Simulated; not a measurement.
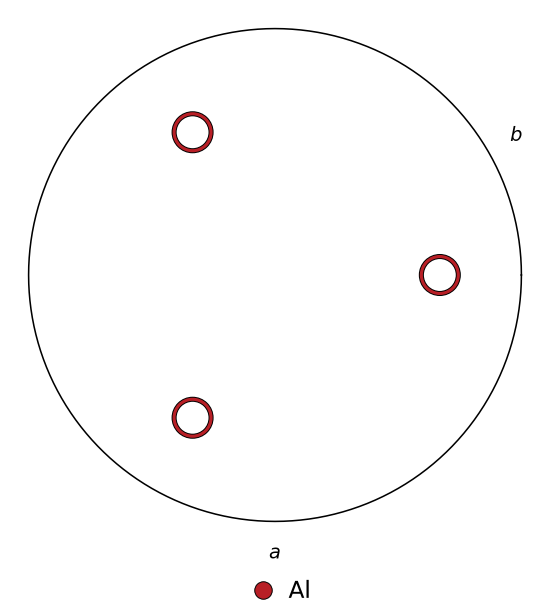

For Al2O3, the geometry relaxed with the program, DFT PBE+D3(BJ), scalar-relativistic, plane waves, PAW; the starting structure was generated, so it need not be a known form of this composition: directions from one oxygen atom at (1/3, 2/3, 0.142) to its bonded neighbours, in stereographic projection down c (filled: above the plane of the page or in it, open: below). Symmetry computed with spglib at a tolerance of 0.002 Å; standard conventional cell.

Neighbours are counted up to 2.28 Å for Al.

```yaml
crystal:
  lattice:
    - [2.87094, 0.00000, 0.00000]
    - [-1.43547, 2.48630, 0.00000]
    - [0.00000, 0.00000, 14.49831]
  atoms:
    - { symbol: Al, position: [0.66667, 0.33333, 0.09437] }
    - { symbol: Al, position: [0.33333, 0.66667, 0.90563] }
    - { symbol: Al, position: [0.33333, 0.66667, 0.59437] }
    - { symbol: Al, position: [0.66667, 0.33333, 0.40563] }
    - { symbol: O, position: [0.00000, 0.00000, 0.00000] }
    - { symbol: O, position: [0.33333, 0.66667, 0.14158] }
    - { symbol: O, position: [0.66667, 0.33333, 0.85842] }
    - { symbol: O, position: [0.00000, 0.00000, 0.50000] }
    - { symbol: O, position: [0.66667, 0.33333, 0.64158] }
    - { symbol: O, position: [0.33333, 0.66667, 0.35842] }
```

> How many neighbours are there, and at what angles?

3: 3 Al at 1.79 Å. Angles between bonds: 106° (3×).

> What is the site's symmetry in the crystal?

Point group 3m (C3v), order 6: one threefold axis, three mirror planes. In P6₃/mmc, No. 194 this is Wyckoff position 4f.

Timing: the PBE+D3(BJ) cell relaxation behind this (10 atoms in its input) needed 11 s (wall time) on one thread of AMD EPYC 9R45 (Zen 5), with a peak memory of 0.45 GiB. Launch command: `dft run input.yaml --threads 1 --pin off --max-ram 2048MiB --backend cpu --events-out ev --progress --plain --runs-dir out`. The host was shared, and the program was a development build.
